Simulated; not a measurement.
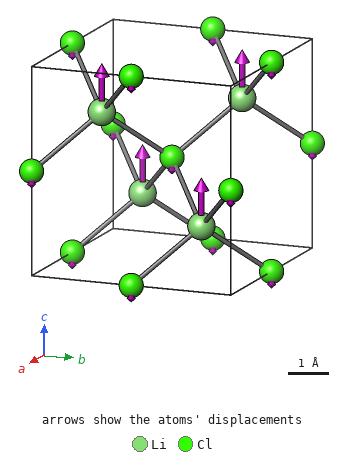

One vibrational mode of crystalline LiCl (a generated structure) at the zone centre. The purple arrows give the relative displacements of the atoms. Style: ball-and-stick. Shown: the conventional cell (4 times the calculation's cell), slightly off an axis. Lengths and directions refer to the drawn axes.

Computed with DFT PBE, scalar-relativistic, plane waves, PAW. Settings: plane-wave cutoff 420 eV; k-point mesh 8 × 8 × 8; occupations fixed; no spin polarisation.

Frequencies are those without the non-analytic (LO–TO) term.

Question: What mode is this, and where does it lie in the spectrum?

Answer: This is the T₂ mode (triply degenerate; one member of the set is drawn) at 303 cm⁻¹, the only optical level, infrared- and Raman-active by symmetry. The Li sublattice moves against the Cl sublattice, along c; the kinetic energy is shared as Li 84 %, Cl 16 %. Its infrared intensity is 13 (D/Å)²/amu for the set. The value is the transverse one; the longitudinal partner lies at 423 cm⁻¹.

The PBE phonon run behind this took 3 min on one thread of Arm Neoverse V1, with a peak memory of 0.68 GiB. The command was `dft run input.yaml --threads 1 --pin off --max-ram 2048MiB --backend cpu --events-out ev --progress --plain --runs-dir out`. The host was shared, and the program was a development build.
